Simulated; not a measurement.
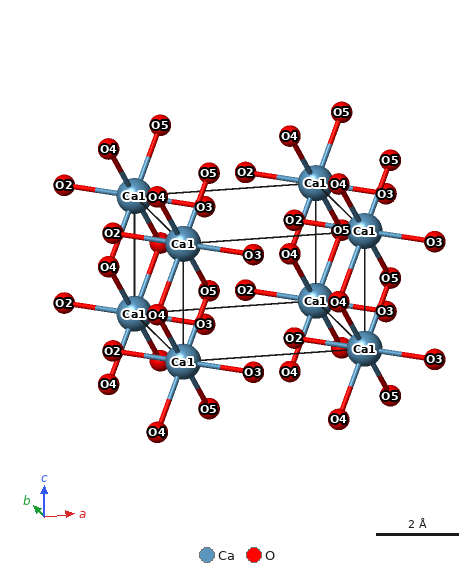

Starting structure of solid CaO4 (a generated structure, set up in Cmmm) (coarse preliminary run). The picture is a ball-and-stick view of the cell of the calculation, seen slightly off an axis.

Theory: DFT PBE, scalar-relativistic, plane waves, PAW.

The input:
```yaml
crystal:
  lattice:
    - [3.27025019, -3.27025019, 0.0]
    - [3.27025019, 3.27025019, 0.0]
    - [0.0, 0.0, 3.00614091]
  atoms:
    - { symbol: Ca, position: [0.0, 0.0, 0.0] }
    - { symbol: O, position: [0.695, 0.305, 0.0] }
    - { symbol: O, position: [0.305, 0.695, 0.0] }
    - { symbol: O, position: [0.805, 0.805, 0.5] }
    - { symbol: O, position: [0.195, 0.195, 0.5] }
basis:
  ecutwfc: 420
kpoints:
  mp_grid: { grid: [4, 4, 6] }
hamiltonian:
  xc: pbe
scf:
  occupations: { method: gaussian, width: 0.1 }
  lower_state_search: "off"
output:
  forces: true
  stress: true
  eigenvalues: true
relax:
  adjacent_minimum: "off"
  f_tol: 0.04
  max_steps: 70
  cell: { stress_tol: 0.4 }
```

Run as
```bash
dft run input.yaml --threads 1 --pin off --max-ram 2048MiB --backend cpu --events-out ev --progress --plain --runs-dir out
```

### Predict the outcome.

The largest moves relative to the cell, 0.53 Å, are those of O2 and O3. O2 goes along [−1 1 0]. Ca stays in place. Cell: a = b 4.625 → 3.907 Å (−15.5 %), c 3.006 → 4.614 Å (+53.5 %), γ 90.0° → 103.8°. Volume +6.4 %. Some distances before and after: Ca1–Ca1 3.006 → 4.614 Å, O4–O5 2.551 → 1.334 Å, O2–O3 2.551 → 1.338 Å, Ca1–O2 3.510 → 2.501 Å. New near contacts form: Ca1–O2 (3.51 → 2.50 Å), Ca1–O3 (3.51 → 2.50 Å), O2–O3 (2.55 → 1.34 Å), O4–O5 (2.55 → 1.33 Å). Bond angles that change, for instance: O4–Ca1–O4 99.4° → 147.7°, Ca1–O5–Ca1 99.4° → 147.7°. The space group stays Cmmm (No. 65). Over 27 accepted moves (33 points after the start) the energy falls by 11.708 eV per cell of the calculation. The largest force component goes from 4 to 0.014 eV/Å. Pressure: 23.03 GPa at the start and 0.07 GPa at the end. The line search rejected the trial steps at points 4, 16 of the run, counted from 0. At 4 points the geometry stayed and the basis and grid were re-selected for the new cell (energy shift of 0.400 eV per cell of the calculation at most each time).

The structure at the end:

```
CELL_PARAMETERS angstrom
2.41035 -3.07547 0.00000
2.41035 3.07547 0.00000
0.00000 0.00000 4.61440
ATOMIC_POSITIONS crystal
Ca 0.00000 0.00000 0.00000
O 0.60876 0.39124 0.00000
O 0.39124 0.60876 0.00000
O 0.86162 0.86162 0.50000
O 0.13838 0.13838 0.50000
```

After the run, drawn alike:

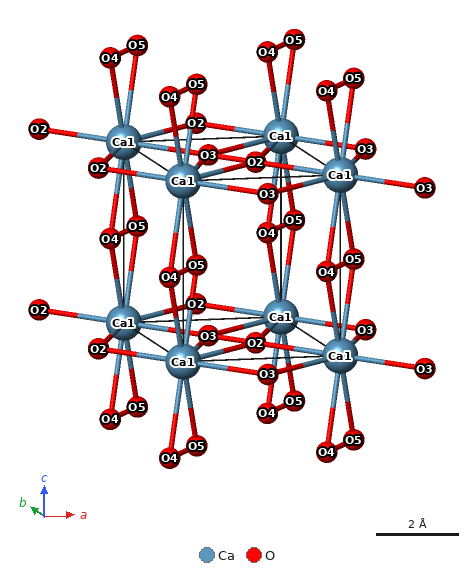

Time and hardware: the PBE cell relaxation behind this (5 atoms in its input) needed 90 s (wall time) on one thread of Arm Neoverse V2, with a peak memory of 0.33 GiB. The host was shared, so the time is rough. The program was a development build.
